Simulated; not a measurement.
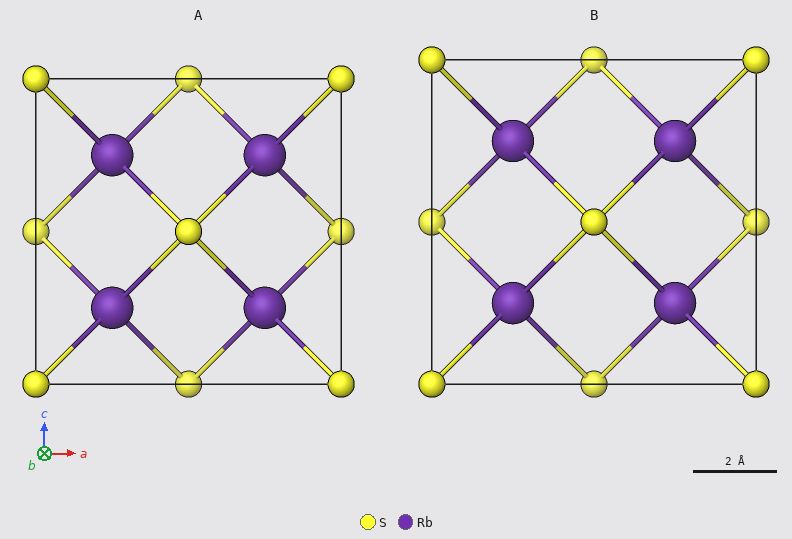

Two geometries of solid Rb2S (a generated structure, set up in Fm-3m), drawn at one scale. One is the start of a relaxation, the other its converged end. A ball-and-stick model of the conventional cell (4 times the calculation's cell), seen along the b axis. Lengths and directions refer to the drawn axes.

All numbers below come from an electronic-structure code, DFT, PBE, PAW with the program's default frozen-core files, scalar-relativistic. Settings: plane-wave cutoff 420 eV; k-point mesh 10 × 10 × 10; occupations fermi dirac; smearing width 0.05 eV; no spin polarisation; cell and atoms relaxed; force threshold 0.005 eV/Å; at most 80 steps.

Which of the two is the end point?

Answer. Structure B is the relaxed one. Case: cell and atoms relaxed from a first guess. After 3 accepted moves (4 points after the start) the energy has fallen by 0.227 eV per cell of the calculation. All forces vanish by symmetry, so only the cell relaxes. Pressure: 4.28 GPa at the start and 0.03 GPa at the end. The SCF was repeated once at an unchanged geometry on a basis and grid sized afresh for the cell, which shifted the energy by 0.3 meV per cell of the calculation at most. No atom moves by more than 0.005 Å relative to the cell. The volume changes by +19.8 %, with a = b = c 7.371 → 7.828 Å (+6.2 %). Among the contacts that change: Rb–S 3.192 → 3.390 Å. The space group stays Fm-3m (No. 225).

Cost: the run behind this (3 atoms in its input) needed 26 s of wall time on one thread (processor not recorded). Launch command: `dft run input.yaml --threads 1 --pin off --max-ram 3072MiB --backend cpu --events-out ev --progress --plain --runs-dir out`. The program was a development build.
